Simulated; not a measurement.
# Residual resistivity of an alloy: Re(0001) with 2 layers of random Re-Ti, 2x2

Aim: the residual resistivity of a random alloy, from Re(0001) with 2 layers of random Re-Ti, 2x2 and longer regions.

Main program and level: unnamed code; plane-wave DFT, PBE, PAW files; ballistic transport by layer matching (Landauer), zero bias; PAW set soft_1.

## (1) Set-up

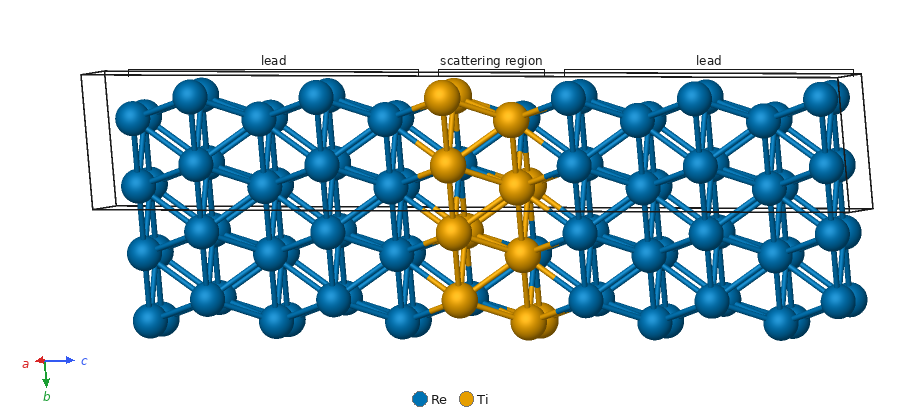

The starting structure, seen from the side, with the c axis across the page (rhenium blue, titanium orange). 1×2×1 cells are drawn.

The cell holds 48 atoms: 42 Re and 6 Ti. Its edges and angles: a = 5.522 Å, b = 5.522 Å, c = 26.749 Å, α = 90.0°, β = 90.0°, γ = 120.0°. It derives from Re. Regions: lead, 40 atoms (40 Re); scattering region, 8 atoms (6 Ti and 2 Re). The structure is stacked along c, and the current runs across the ab planes.

## (2) With 2 alloy layers

In 2 layers a share of 0.75 of the sites is given to Ti at random. The layers about the cell's end stay perfect and serve as the lead. Energies from -0.05 to 0.05 eV in steps of 0.05 eV are too few for the program's thermal sum, so it prints no conductance; for a metal the transmission near the Fermi level serves, at a fraction of the cost.

The input, input.yaml:

```yaml
crystal:
  lattice:
    - [5.5216, 0.0, 0.0]
    - [-2.7608, 4.7818458695, 0.0]
    - [0.0, 0.0, 26.7492]
  atoms:
    - { symbol: Re, position: [0.1666666667, 0.3333333333, 0.0416666667] }
    - { symbol: Re, position: [0.1666666667, 0.8333333333, 0.0416666667] }
    - { symbol: Re, position: [0.6666666667, 0.3333333333, 0.0416666667] }
    - { symbol: Re, position: [0.6666666667, 0.8333333333, 0.0416666667] }
    - { symbol: Re, position: [0.3333333333, 0.1666666667, 0.125] }
    - { symbol: Re, position: [0.3333333333, 0.6666666667, 0.125] }
    - { symbol: Re, position: [0.8333333333, 0.1666666667, 0.125] }
    - { symbol: Re, position: [0.8333333333, 0.6666666667, 0.125] }
    - { symbol: Re, position: [0.1666666667, 0.3333333333, 0.2083333333] }
    - { symbol: Re, position: [0.1666666667, 0.8333333333, 0.2083333333] }
    - { symbol: Re, position: [0.6666666667, 0.3333333333, 0.2083333333] }
    - { symbol: Re, position: [0.6666666667, 0.8333333333, 0.2083333333] }
    - { symbol: Re, position: [0.3333333333, 0.1666666667, 0.2916666667] }
    - { symbol: Re, position: [0.3333333333, 0.6666666667, 0.2916666667] }
    - { symbol: Re, position: [0.8333333333, 0.1666666667, 0.2916666667] }
    - { symbol: Re, position: [0.8333333333, 0.6666666667, 0.2916666667] }
    - { symbol: Re, position: [0.1666666667, 0.3333333333, 0.375] }
    - { symbol: Re, position: [0.1666666667, 0.8333333333, 0.375] }
    - { symbol: Re, position: [0.6666666667, 0.3333333333, 0.375] }
    - { symbol: Re, position: [0.6666666667, 0.8333333333, 0.375] }
    - { symbol: Ti, position: [0.3333333333, 0.1666666667, 0.4583333333] }
    - { symbol: Re, position: [0.3333333333, 0.6666666667, 0.4583333333] }
    - { symbol: Ti, position: [0.8333333333, 0.1666666667, 0.4583333333] }
    - { symbol: Ti, position: [0.8333333333, 0.6666666667, 0.4583333333] }
    - { symbol: Re, position: [0.1666666667, 0.3333333333, 0.5416666667] }
    - { symbol: Ti, position: [0.1666666667, 0.8333333333, 0.5416666667] }
    - { symbol: Ti, position: [0.6666666667, 0.3333333333, 0.5416666667] }
    - { symbol: Ti, position: [0.6666666667, 0.8333333333, 0.5416666667] }
    - { symbol: Re, position: [0.3333333333, 0.1666666667, 0.625] }
    - { symbol: Re, position: [0.3333333333, 0.6666666667, 0.625] }
    - { symbol: Re, position: [0.8333333333, 0.1666666667, 0.625] }
    - { symbol: Re, position: [0.8333333333, 0.6666666667, 0.625] }
    - { symbol: Re, position: [0.1666666667, 0.3333333333, 0.7083333333] }
    - { symbol: Re, position: [0.1666666667, 0.8333333333, 0.7083333333] }
    - { symbol: Re, position: [0.6666666667, 0.3333333333, 0.7083333333] }
    - { symbol: Re, position: [0.6666666667, 0.8333333333, 0.7083333333] }
    - { symbol: Re, position: [0.3333333333, 0.1666666667, 0.7916666667] }
    - { symbol: Re, position: [0.3333333333, 0.6666666667, 0.7916666667] }
    - { symbol: Re, position: [0.8333333333, 0.1666666667, 0.7916666667] }
    - { symbol: Re, position: [0.8333333333, 0.6666666667, 0.7916666667] }
    - { symbol: Re, position: [0.1666666667, 0.3333333333, 0.875] }
    - { symbol: Re, position: [0.1666666667, 0.8333333333, 0.875] }
    - { symbol: Re, position: [0.6666666667, 0.3333333333, 0.875] }
    - { symbol: Re, position: [0.6666666667, 0.8333333333, 0.875] }
    - { symbol: Re, position: [0.3333333333, 0.1666666667, 0.9583333333] }
    - { symbol: Re, position: [0.3333333333, 0.6666666667, 0.9583333333] }
    - { symbol: Re, position: [0.8333333333, 0.1666666667, 0.9583333333] }
    - { symbol: Re, position: [0.8333333333, 0.6666666667, 0.9583333333] }
kpoints:
  mp_grid: { grid: [5, 5, 1] }
hamiltonian:
  xc: pbe
  pseudopotentials: { kind: paw, paw: { folder: soft_1 } }
scf:
  occupations: { method: fermi_dirac, width: 0.1 }
output:
  transmission:
    leads: [[0, 8]]
    kmesh: [10, 10]
    e_range: [-0.05, 0.05]
    de: 0.05
  write_potential: true
  write_density: true
  volumetric_format: npy
```

Started as:

```
> dft run input.yaml --threads 4 --pin off --max-ram 15360MiB --backend cpu --events-out ev --progress --plain --runs-dir out
```

Numbers of over 12 decimals in the logs are rounded to 6 here.

Log:

```text
Engine: dft, aarch64-unknown-linux-gnu
Pseudopotentials: kind: paw
Pseudopotential: Re, paw, valence charge 15, recommended cutoff 420 eV (normal), soft_1/Re.paw
Pseudopotential: Ti, paw, valence charge 12, recommended cutoff 420 eV (normal), soft_1/Ti.paw
Functional definition: PBE
  parameter kappa = 0.804
  parameter beta = 0.066725
  exchange = pbe_x(kappa = kappa, mu = beta*pi^2/3)
  correlation = pbe_c(beta = beta)
Crystal: 48 atoms, lattice volume = 706.271 Å³
Basis set: ecut = 420 eV, 13787 PW (Γ)
Bands: 422, of which v1, the nominal top of the filled ones, is band 351 counted from 1 (350 counted from 0)
Symmetry: 4 space group operations
Space group: C2/m (ITA 12), of the structure as read, at distance tolerance 8.9e-5 Å
k-points: 9 of 25
Non-local potential: Re, projectors of the file, l = 0: 3, l = 1: 2, l = 2: 2, l = 3: 1
Non-local potential: Ti, projectors of the file, l = 0: 3, l = 1: 2, l = 2: 3, l = 3: 1
PAW form: soft (Blöchl's): semilocal exchange-correlation on the pseudo side does not see the compensation charge
PAW one-centre angular grid: Re, 590 points (default); XC on 64 Gauss nodes
PAW one-centre angular grid: Ti, 590 points (default); XC on 64 Gauss nodes
Initial density: superposition of atomic densities (chi_scale 0.1, normalization cell, long waves of neutral atoms (reshape's long-wave potential 7.06 eV rms, cloud 3.11 Å wide))
Initial wavefunctions: pseudopotential atomic-orbital guess
Functional: x = pbe(κ = 0.804, μ = 0.219515), c = pbe(β = 0.066725)
SCF iter   1: F=—  HF=-471560.841181 eV  |F-HF|=—  |Δ(HF+E_count)|=         —  Δρ=1.77e-1  dr2=4.66e3  ethr=3.10e-3  ⟨swp⟩=5.0  Hψ=11451  notcnv=0  defer=15
preconditioner: auto → Kerker (q_TF=auto, 2.726 Å⁻¹)  [metal: Δε(μ)=0.016 eV  Ē_g=5.038 eV  σ=0.100 eV  W_gap=0.04  n_scr=268 (ndim 8)  ℏωp=24.9 eV  f_vac=0.000  D(μ)=52.51/eV (n_scr^D=588)]
SCF iter   2: F=—  HF=-471523.660601 eV  |F-HF|=—  |Δ(HF+E_count)|=    3.72e1  Δρ=9.44e-2  dr2=1.68e3  ethr=3.10e-3  ⟨swp⟩=3.0  Hψ=5946  notcnv=0  defer=95
SCF iter   3: F=—  HF=-471507.862493 eV  |F-HF|=—  |Δ(HF+E_count)|=    1.58e1  Δρ=1.71e-2  dr2=6.88e1  ethr=3.10e-3  ⟨swp⟩=3.4  Hψ=10222  notcnv=0  defer=121
SCF iter   4: F=—  HF=-471507.365373 eV  |F-HF|=—  |Δ(HF+E_count)|=   4.97e-1  Δρ=5.63e-3  dr2=4.70e0  ethr=3.10e-3  ⟨swp⟩=2.0  Hψ=4049  notcnv=0  defer=119
SCF iter   5: F=—  HF=-471507.336881 eV  |F-HF|=—  |Δ(HF+E_count)|=   2.85e-2  Δρ=9.54e-4  dr2=4.83e-2  ethr=6.70e-4  ⟨swp⟩=1.3  Hψ=3780  notcnv=0  defer=119
SCF iter   6: F=—  HF=-471507.335487 eV  |F-HF|=—  |Δ(HF+E_count)|=   1.39e-3  Δρ=2.74e-4  dr2=4.21e-3  ethr=6.88e-6  ⟨swp⟩=1.4  Hψ=3818  notcnv=0  defer=117
SCF iter   7: F=—  HF=-471507.335381 eV  |F-HF|=—  |Δ(HF+E_count)|=   1.06e-4  Δρ=7.15e-5  dr2=6.48e-5  ethr=5.99e-7  ⟨swp⟩=1.1  Hψ=3681  notcnv=0  defer=117
SCF iter   8: F=—  HF=-471507.336539 eV  |F-HF|=—  |Δ(HF+E_count)|=   1.16e-3  Δρ=1.71e-5  dr2=3.04e-5  ethr=9.24e-9  ⟨swp⟩=2.0  Hψ=5480  notcnv=0  defer=117
SCF iter   9: F=—  HF=-471507.336539 eV  |F-HF|=—  |Δ(HF+E_count)|=   6.09e-7  Δρ=4.02e-6  dr2=2.72e-6  ethr=4.33e-9  ⟨swp⟩=1.0  Hψ=3680  notcnv=0  defer=117
SCF iter  10: F=-471507.336539 eV  HF=-471507.336539 eV  |F-HF|=8.56e-9  |Δ(HF+E_count)|=   4.28e-8  Δρ=9.00e-7  dr2=1.11e-8  ethr=1.42e-11  ⟨swp⟩=7.1  Hψ=10322  notcnv=0
SCF 1 converged in 10 iterations: F = -471507.336539 eV  dr2 = 1.11e-8
  greatest PAW one-centre occupation: 1.000 electrons in one spin orbital (limit 2), on the Re atom at site 38 (counted from 0), in its partial waves of l = 0
transmission: 158 of 1550 steps passed
transmission: 311 of 1550 steps passed
[...]
transmission: 1550 of 1550 steps passed
SCF converged after 10 iterations
Free energy (F): -471507.336539 eV
Harris-Foulkes:  -471507.336539 eV  (|F-HF|=8.56e-9)
Internal energy: -471505.783102 eV  (E = F + TS)
E sigma→0 (E₀):  -471506.559820 eV
Entropy (-TS):   -1.553437 eV (-32.363 meV/atom)
Fermi energy:    23.031319 eV
--- Per-component energies (eV) ---
  E_band       = -3834.005384
  E_kinetic    = 23693.450056
  E_local      = -40725.136946  (includes V_loc(G=0)·N_el)
  E_nonlocal   = 3740.032836
  E_hartree    = 14977.519565
  E_xc         = -15687.624317
  E_vxc        = -13077.414307  (∫ρ·V_xc dr)
  E_paw        = -371853.472845  (= ΣΔE_a)
  E_vpaw       = -7419.968133  (= ΣTr[D̂ρ^β])
  E_aug_tail   = 0.001687  (compensation charges beyond the density's cutoff)
  E_ewald      = -85650.553137
  E_smearing   = -1.553437  (= −TS)
  E_closure    = -0.000000  (closes the sum)
  Σ components = -471507.336539   (vs F -471507.336539, Δ=0.00e0)
--- Band table (eV; the first three rows and the last of 9) ---
  k-point 0: bands = [... 347 lower, 23.5386, 23.5912, 23.5971, 23.6735, 23.6889, 23.6918, 23.7257, 23.7509, ... 67 higher]
  k-point 1: bands = [... 347 lower, 23.1205, 23.2114, 23.2307, 23.2532, 23.2724, 23.3196, 23.3259, 23.4599, ... 67 higher]
  k-point 2: bands = [... 347 lower, 22.7467, 22.7654, 22.8135, 22.8158, 22.9049, 22.9263, 22.9413, 23.0503, ... 67 higher]
  k-point 8: bands = [... 347 lower, 22.7963, 22.8196, 22.8615, 22.8617, 22.9129, 22.9293, 23.0344, 23.0567, ... 67 higher]
--- Transmission ---
  basis      : 235 plane waves across, 50 finite elements along
  points     : 31, standing for a mesh of 10 x 10
  energies   : 3 from -0.050000 to 0.050000 eV about the Fermi level, 0.050000 eV apart; the leads are filled to 0.000000 eV, and channels, transmission and decay are at 0.000000 eV
  crystal 0  : Re8, at the sites [0, 8], period 4.4582 Å, over 22.29 Å; its Hamiltonian steps by up to 20.4 meV
    offset         : up to 0.0000 Å between an atom of the period and one for which it stands
    channels       : 5.380000e0 a spin
    conductance    : none, the energies end too early or step too widely for 300 K: set another output.transmission.e_range or a lower de, or, where they end at an eighth of basis.ecutwfc, a higher one
  junction   : crystal 0 to crystal 0, 0.70 to 22.99 Å
    transmission   : 2.114411e0 a spin
    conductance    : none, the energies end too early or step too widely for 300 K: set another output.transmission.e_range or a lower de, or, where they end at an eighth of basis.ecutwfc, a higher one
```

Elapsed: 5 min, on 4 threads of Arm Neoverse V1, shared host; peak memory 5.9 GiB; 18 min of CPU time.

This step gave:

| Item | Value |
| --- | --- |
| free energy | -471507.3365 eV |
| energy at zero smearing | -471506.5598 eV |
| Fermi energy | 23.03 eV |
| cell area | 26.40 Å² |
| transmission per spin nearest the Fermi level | 2.114 |
| open channels per spin nearest the Fermi level | 5.38 |
| step of the lead's potential | 20.4 meV |

Per spin. The transmission, zone mean by energy, zero at the Fermi level:

```csv
energy (eV),"transmission, zone mean"
-0.0500,2.02
0.0000,2.11
0.0500,1.93
```

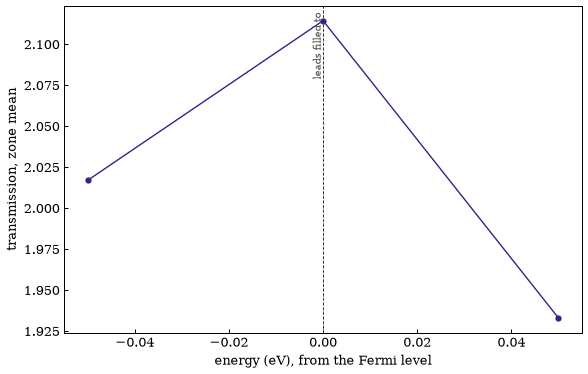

Transmission, zone mean against energy.

Per spin. The open channels, zone mean, lead by energy, zero at the Fermi level:

```
energy (eV)  open channels, zone mean, lead
    -0.0500                            5.26
     0.0000                            5.38
     0.0500                            5.08
```

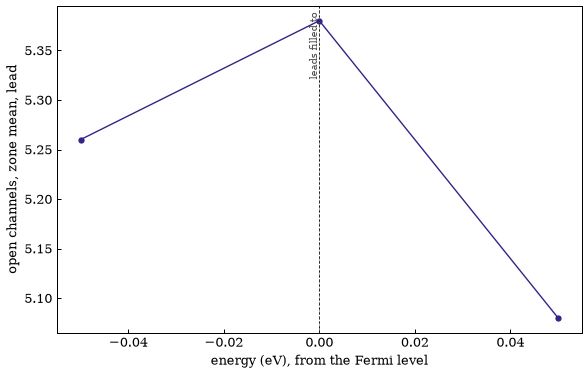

Open channels, zone mean, lead against energy.

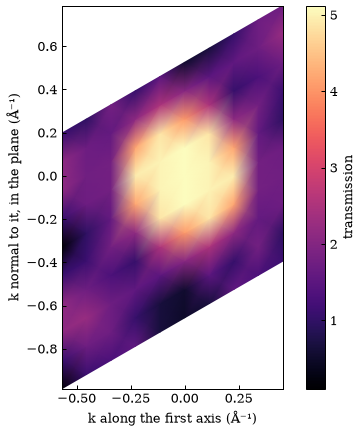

Transmission over k1 and k2. At 0.0000 eV from the Fermi level.

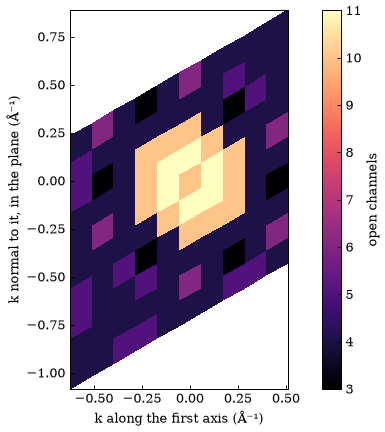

Open channels over k1 and k2. At 0.0000 eV from the Fermi level.

Over the solved energies the transmission per spin lies between 1.93 and 2.11, out of 5.24 channels of the lead on average (up to 5.38).

[end of part 1 of 2]

[Logs are printed without paths, hosts, clocks, repeated set-up lines and the standing remarks that a program may print on its own settings, such as how far it seeks lower states.]

[Hosts, paths, dates, database ids (printed as entryN), source tags and the programs' standing remarks are cut or masked in the printed files.]
